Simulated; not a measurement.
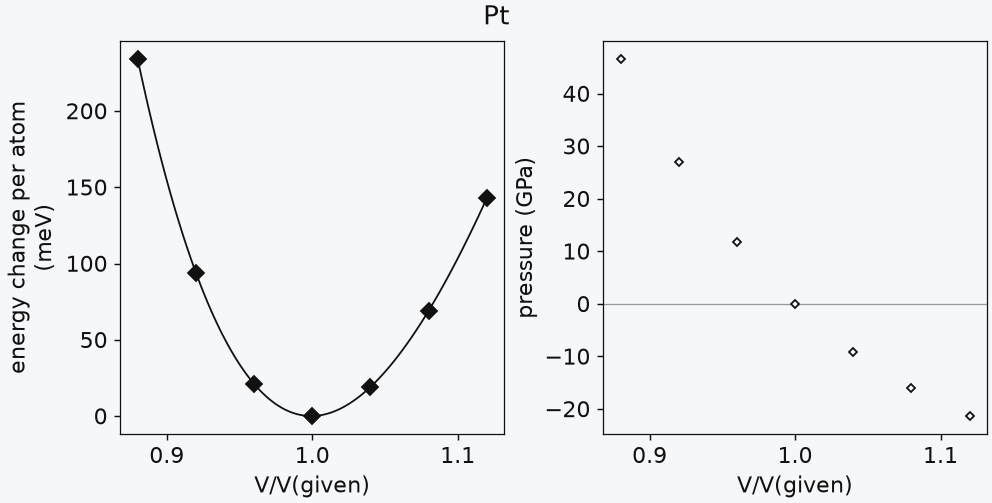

Plotted: energy change per atom and pressure against V/V(given) for Pt, space group Im-3m (No. 229).

Starting cell:
```
Pt
1.0
    -1.57044    1.57044    1.57044
     1.57044   -1.57044    1.57044
     1.57044    1.57044   -1.57044
Pt
1
Cartesian
  0.0000 0.0000 0.0000
```

How it was computed, with an electronic-structure code: plane-wave DFT, scalar-relativistic PAW made under PBE with cores redone for the functional, no dispersion; the given relaxed cell is scaled uniformly, energy at zero smearing counts from the unscaled cell, pressure at the given Fermi-Dirac smearing is positive in compression. Level: r2SCAN, no spin polarisation.

- wave cutoff: 500 eV
- smearing width: 0.1 eV
- k mesh: 16×16×16

V(given) is 15.49 Å³/atom.

What equilibrium volume and bulk modulus follow from the curve?

Answer. A third-order Birch–Murnaghan fit gives V0 = 15.48 Å³/atom, B0 = 259 GPa and B′ = 5.4.

Read off the course of the pressure.

Answer. It falls from 46.55 GPa at V/V(given) 0.88 to −21.36 GPa at 1.12, and changes sign near 1.00.

Run times: 7 timed runs behind this (r2SCAN equation of state) took 4 to 9.5 s of wall time each (median 6 s), on one thread of Intel Xeon Platinum 8259CL (Skylake/Cascade Lake). The hosts were shared, and the program was a development build.
